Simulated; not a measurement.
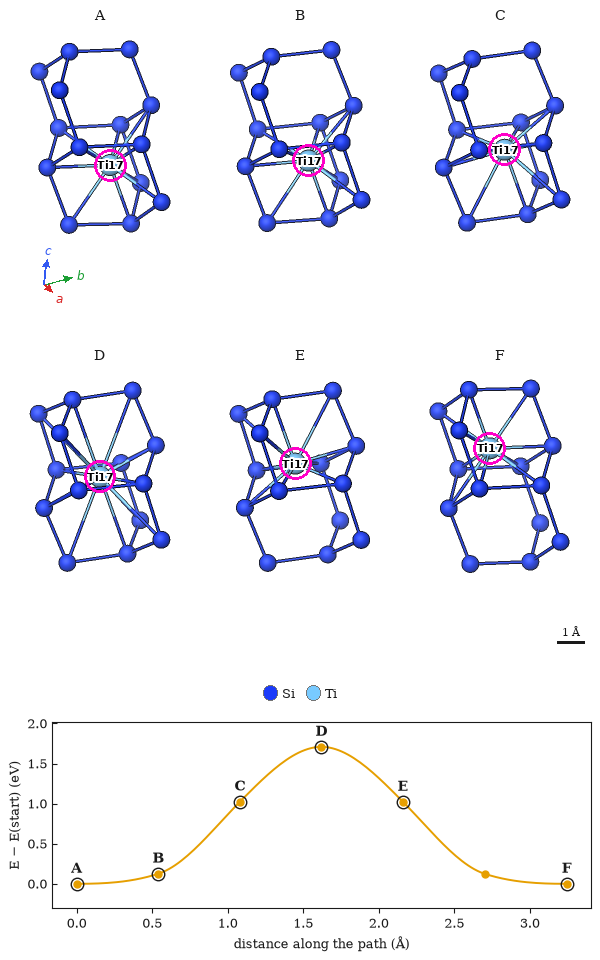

NEB run on Si with an interstitial Ti (17 atoms in the cell). Images are numbered from 0 (start) to 6 (end). Frames A to F are images 0, 1, 2, 3, 4, 6. The picture is a ball-and-stick view of the atoms within 4.2 Å of the middle of the path, seen slightly off an axis. The moving atom is ringed, with any periodic copies. Bonds to atoms that aren't drawn are left out.

Level of theory: DFT PBE-D3(BJ), scalar-relativistic, plane waves, PAW. Run with plane-wave cutoff 420 eV; k-point mesh 2 × 2 × 2; Gaussian smearing 0.05 eV; 5 movable images; climbing image; force threshold 0.05 eV/Å; iteration limit 47; spring constant 1.0 eV/Å²; starting path by straight interpolation.

> Describe the mechanism and the energy profile.

The Ti atom travels furthest, 2.35 Å from end to end, along [−1 −1 3], on a straight line. At the highest image its nearest neighbour (Si) is 2.44 Å away, against 2.43 Å at the start, and the surrounding atoms stand up to 0.37 Å off the mean of their end positions. The two ends have the same energy, and the highest point, image 3, lies 1.71 eV above the start. The band converged in 8 iterations. The largest component of the band force went from 2.1 to 0.015 eV/Å. The climbing image converged on the top of the path. A check of its curvatures found one unstable direction (−4.4 eV/Å²), as a transition state must have.

Limits of the set-up: the k-point mesh may be coarse for a cell with partly filled bands; the periodic images lie only 7.7 Å apart, so the values are limited by the cell's size.

PAW datasets: the set soft_1.

Time and hardware: the PBE-D3(BJ) path search behind this (17 atoms in its input) took 7.9 min of wall time on one thread of Arm Neoverse V1, with a peak memory of 0.88 GiB. Command: `dft run input.yaml --threads 1 --pin off --max-ram 3072MiB --backend cpu --events-out ev --progress --plain --runs-dir out`. The host was shared with other jobs. The program was a development build.
